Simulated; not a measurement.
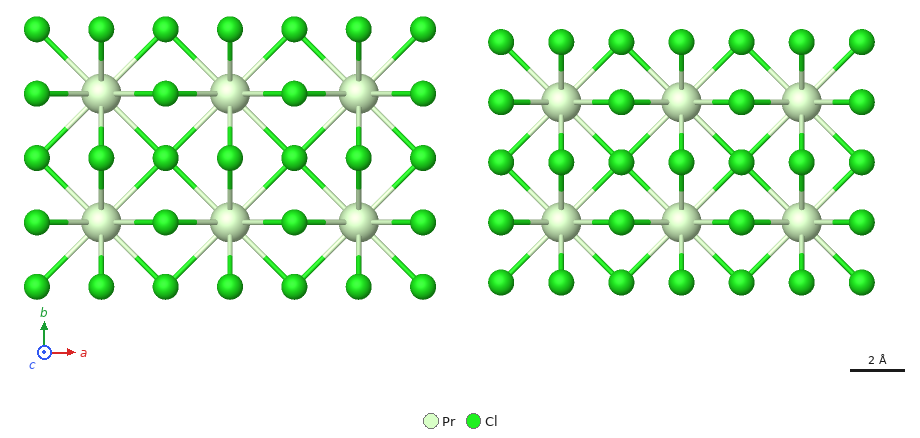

Two geometries of a crystal of PrCl₃ (a generated structure, set up in Pm-3m) (coarse preliminary run), drawn at one scale. One is the start of a relaxation, the other its converged end. The picture is a ball-and-stick view of the cell of the calculation, repeated 2 × 1 × 1 with one cell outlined, seen along the c axis.

These are results of DFT PBE, scalar-relativistic, plane waves, PAW; 4f electrons in the core of a trivalent norm-conserving potential, not measurements. (plane-wave cutoff 660 eV; k-point mesh 4 × 4 × 4; occupations gaussian; smearing width 0.1 eV; no spin polarisation; cell and atoms relaxed; force threshold 0.04 eV/Å; at most 70 steps)

### Which of the two is the end point?

The right one is the relaxed one. No atom moves by more than 0.005 Å relative to the cell. Cell: a = b = c 4.804 → 4.487 Å (−6.6 %). Volume −18.6 %. Among the contacts that change: Cl–Pr 3.397 → 3.172 Å. The space group stays Pm-3m (No. 221). After 3 accepted moves (4 points after the start) the energy has fallen by 153 meV per atom. All forces vanish by symmetry, so only the cell relaxes. Pressure: −7.79 GPa at the start and −0.17 GPa at the end. At 1 point the geometry stayed and the basis and grid were re-selected for the new cell (energy shift of 0.1 meV per atom at most each time).

Time and hardware: the PBE cell relaxation behind this (4 atoms in its input) needed 29 s of wall time on one thread of Intel Xeon at 2.5 GHz (Skylake/Cascade Lake), with a peak memory of 0.41 GiB. The command was `dft run input.yaml --threads 1 --pin off --max-ram 2560MiB --backend cpu --events-out ev --progress --plain --runs-dir out`. The host was shared, and the program was a development build.
